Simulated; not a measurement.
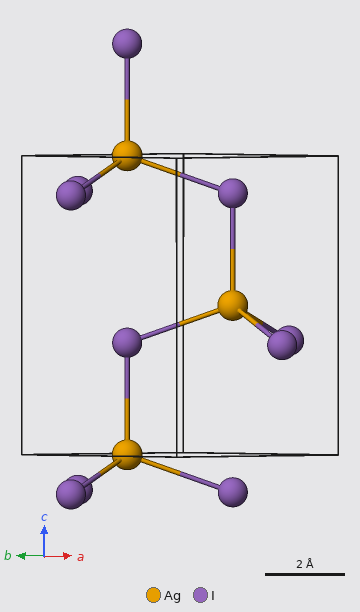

Reference structure: solid AgI (built on the wurtzite type) at its r2SCAN-relaxed geometry. The picture is a ball-and-stick view of the cell of the calculation, seen from a free direction.

Theory: DFT, PBE, plane waves, PAW. (plane-wave cutoff 420 eV; k-point mesh 6 × 6 × 4; occupations fermi dirac; smearing width 0.02 eV; no spin polarisation)

Now this is done to it. All lengths are scaled by −5.0 % (volume −14.3 %). The atoms were relaxed with r2SCAN under that strain, and this is a single point on that geometry.

The input:
```yaml
crystal:
  lattice:
    - [4.4183281557, 0.0, 0.0]
    - [-2.2091640778, 3.8263844251, 0.0]
    - [0.0, 0.0, 7.2193318539]
  atoms:
    - { symbol: Ag, position: [0.3333333333, 0.6666666667, 0.0002889657] }
    - { symbol: Ag, position: [0.6666666667, 0.3333333333, 0.5002889657] }
    - { symbol: I, position: [0.3333333333, 0.6666666667, 0.3747110343] }
    - { symbol: I, position: [0.6666666667, 0.3333333333, 0.8747110343] }
kpoints:
  mp_grid: { grid: [6, 6, 4] }
  band_path:
    path:
      - [0.0, 0.0, 0.0]
      - [0.5, 0.0, 0.0]
      - [0.3333333333, 0.3333333333, 0.0]
      - [0.0, 0.0, 0.5]
      - [0.5, 0.0, 0.5]
      - [0.3333333333, 0.3333333333, 0.5]
    npoints: 1
hamiltonian:
  xc: pbe
scf:
  occupations: { method: fermi_dirac, width: 0.02 }
  n_extra_bands: 5
output:
  forces: true
  stress: true
  eigenvalues: true
```

Command:
```bash
dft run input.yaml --threads 4 --pin off --max-ram 4608MiB --backend cpu --events-out ev --progress --plain --runs-dir out
```

### What is the effect?

Among the bonded contacts that change: Ag–I 2.849 → 2.703 to 2.707 Å. The space group stays P6_3mc (No. 186). It costs 111 meV per atom. The pressure goes from 0.6 to 7.3 GPa. The principal stresses (compression positive) are 7.5 GPa along c and 7.3 GPa across it. The forces stay under 0.01 eV/Å. The band gap: 1.37 eV before, 1.39 eV after.

The changed structure in the same view:

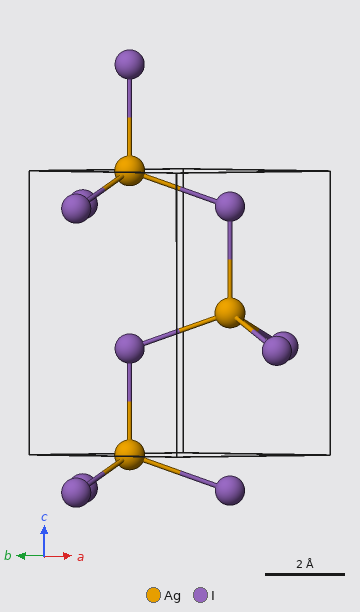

Of two timed runs behind this (PBE single point; inputs of 4 atoms), the shorter needed 6.5 s of wall time and the longer 12 s, on 4 threads of Intel Xeon at 2.5 GHz (Skylake/Cascade Lake). The hosts were shared with other jobs. The program was a development build.
